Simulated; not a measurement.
System GaP (space group P6_3mc, No. 186); source of the atomic positions: coordinates from a relaxation with the program, DFT, PBE, plane waves, PAW; the starting structure was generated, so it need not be a known form of this composition.

```yaml
crystal:
  lattice:
    - [3.88162, 0.00000, 0.00000]
    - [-1.94081, 3.36158, 0.00000]
    - [0.00000, 0.00000, 6.39498]
  atoms:
    - { symbol: Ga, position: [0.33333, 0.66667, 0.00046] }
    - { symbol: Ga, position: [0.66667, 0.33333, 0.50046] }
    - { symbol: P, position: [0.33333, 0.66667, 0.37454] }
    - { symbol: P, position: [0.66667, 0.33333, 0.87454] }
```

Describe the stacking along c, naming the columns A, B, C as they first turn up.

Ga(A) – P(A) – Ga(B) – P(B) (four layers in 6.39 Å).

P layers alone: AB, the hexagonal close-packed type.

Ga: two tetrahedral sites (per hexagonal cell).

Polytype symbol 2H, the symbol of a tetrahedral polytype (number of double layers in the repeat and lattice).

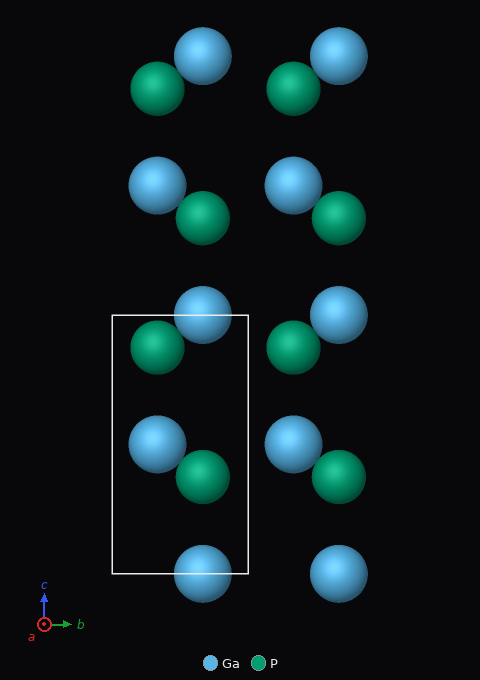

Projection along an edge of the hexagonal mesh, stacking direction c upwards. Every atom sits on one of the three columns of the mesh; call them A, B, C in the order in which they first turn up. The sequence starts with the first layer at or above the cell's origin.

Cost: the PBE relaxation behind this (4 atoms in its input) took 33 s of wall time on 2 threads (processor not recorded). Command: `dft run input.yaml --threads 2 --pin off --max-ram 2211MiB --backend cpu --events-out ev --progress --plain --runs-dir out`. The program was a development build.
